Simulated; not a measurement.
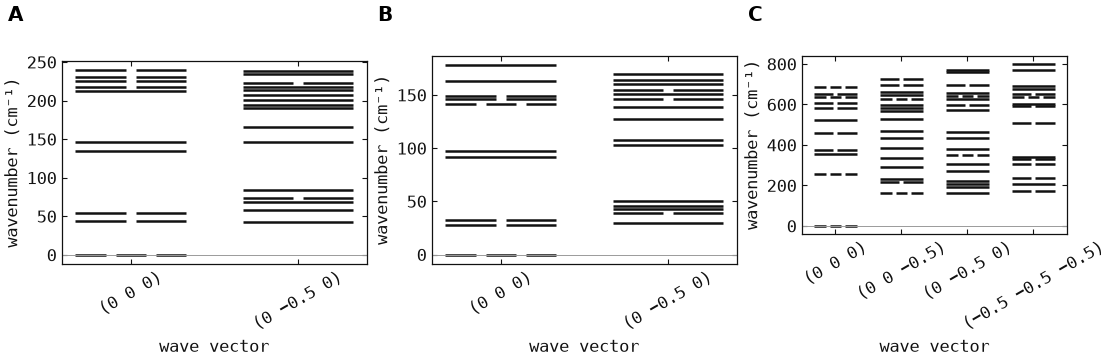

Each panel shows the phonon frequencies at several wave vectors (in fractions of the reciprocal vectors of the given cell) for one of these solids: Al₃GaN₄, I-42m (No. 121), 10.9 Å³/atom; Cd₃TeSe₂, P3m1 (No. 156), 31.8 Å³/atom; InGa₂As₃, P3m1 (No. 156), 25.7 Å³/atom.

Method: harmonic phonon frequencies at the irreducible points of a q mesh with atoms at rest in the given cell, q in fractions of the reciprocal cell vectors, no long-range term at q = 0, imaginary frequencies are negative, the first points where there are many; plane waves with PAW datasets. Level: PBE, no spin polarisation.

Question: Which panel belongs to which solid?

Answer: A is InGa₂As₃ (modes from 0.0 to 241.8 cm⁻¹); B is Cd₃TeSe₂ (modes from 0.0 to 178.0 cm⁻¹); C is Al₃GaN₄ (modes from 0.0 to 800.9 cm⁻¹).

For Cd₃TeSe₂, limits of the calculation: a crossing between the sampled k points may be missed; vibrations at or below zero.

For InGa₂As₃, limits of the calculation: metal sensitive to the k mesh; vibrations at or below zero.

Run times: 3 timed runs behind this (PBE phonon) needed 8.5 to 31 min of wall time each, on 4 threads of Arm Neoverse V2 or Intel Xeon Platinum 8488C (Sapphire Rapids). The hosts were shared with other jobs. The program was a development build.
